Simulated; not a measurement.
HfTe2: Wannier-function calculation

HfTe2 (P-3m1, 3 atoms in the cell), set up with DFT, PBE, plane waves, PAW.

The structure was built on a prototype by a generator. The geometry comes from this level: r2scan-rvv10.

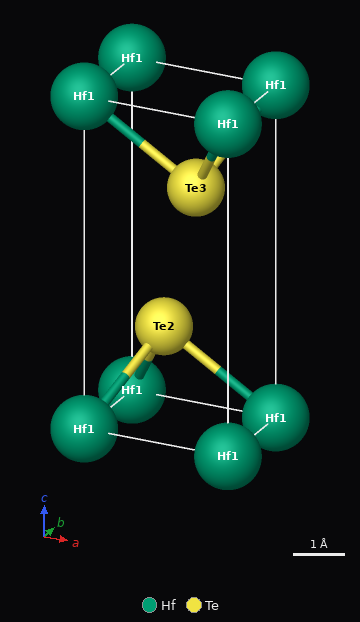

Figure 1. The input geometry (ball-and-stick view of the cell of the calculation, seen slightly off an axis; atoms are numbered from 1 in the order of the input). An atom can appear more than once, as a periodic image.

Input
```yaml
crystal:
  lattice:
    - [3.974306541, 0.0, 0.0]
    - [-1.9871532705, 3.4418504269, 0.0]
    - [0.0, 0.0, 6.760078135]
  atoms:
    - { symbol: Hf, position: [0.0, 0.0, 0.0] }
    - { symbol: Te, position: [0.3333333333, 0.6666666667, 0.2580955092] }
    - { symbol: Te, position: [0.6666666667, 0.3333333333, 0.7419044908] }
kpoints:
  mp_grid: { grid: [6, 6, 4] }
  band_path:
    path:
      - [[0.0, 0.0, 0.0], [0.5, -2.491307554703e-17, 5.714278024149e-18], [0.3333333333333, 0.3333333333333, 3.809518682766e-18], [0.0, 0.0, 0.0], [-8.778724683281e-36, 6.462547730362e-38, 0.5], [0.5, -2.540764380647e-17, 0.5], [0.3333333333333, 0.3333333333333, 0.5], [-8.778724683281e-36, 6.462547730362e-38, 0.5]]
      - [[0.5, -2.540764380647e-17, 0.5], [0.5, -2.491307554703e-17, 5.714278024149e-18]]
      - [[0.3333333333333, 0.3333333333333, 0.5], [0.3333333333333, 0.3333333333333, 3.809518682766e-18]]
    npoints: 10
hamiltonian:
  xc: pbe
scf:
  occupations: { method: fermi_dirac, width: 0.02 }
  n_extra_bands: 6
output:
  forces: false
  stress: false
  eigenvalues: true
  wannier:
    kmesh: [6, 6, 4]
    projections: [{ species: Hf, l: d, shell: 5 }]
    minimise: true
    write_hr: true
    conv_tol: 1.0e-08
    max_iter: 3
```

Launched with:
```bash
dft run input.yaml --threads 4 --pin off --max-ram 3686MiB --backend cpu --events-out ev --progress --plain --runs-dir out
```

What the program printed
```
Error: invalid value for `output.wannier.max_iter`: must be ≥ 5; got 3
```

Outcome

| quantity | value |
| --- | --- |
| outcome | refused by the program |
| space group (tolerance 0.01 Å) | P-3m1 (164) |
| hardware | 4 threads of Arm Neoverse V2, 24 GiB of memory available, shared host |

What went wrong

Some settings of this run were drawn to be unusual or wrong. The program refused the input: “invalid value for `output.wannier.max_iter`: must be ≥ 5; got 3”

Run time: the run behind this (3 atoms in its input) lasted 0.05 s of wall time on 4 threads of Arm Neoverse V2. The machine was shared with other jobs. The program was a development build.
